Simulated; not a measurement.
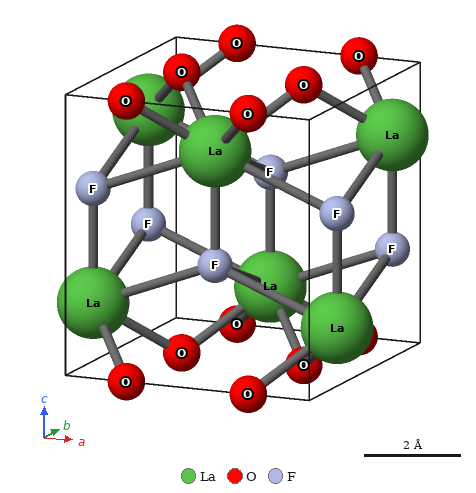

Ball-and-stick representation of a periodic structure, projected slightly off an axis. The conventional unit cell is outlined; an atom on or near a face, edge or corner is repeated at each equivalent position.

The lattice constants are a = 5.575 Å, b = 5.687 Å, c = 6.025 Å, α = 90.00°, β = 90.00°, γ = 90.00°.

Bonds are drawn for F–La up to 3.09 Å, La–O up to 2.96 Å (cut-off distances).

The composition is LaOF.

Q: Which of the Bravais lattices applies?

A: Base-centred orthorhombic.

Q: Which space group does it belong to?

A: Cmme (No. 67), with La on 4g, O on 4a and F on 4g.

The structure comes from a structure type known for this compound. The cell was then strained or its atoms displaced on purpose. It was the input of a calculation with the program.

Cost: the r2SCAN single point behind this (6 atoms in its input) needed 6.9 s (wall time) on 4 threads of Arm Neoverse V1, with a peak memory of 0.63 GiB. The host was shared, so the time is rough. The program was a development build.
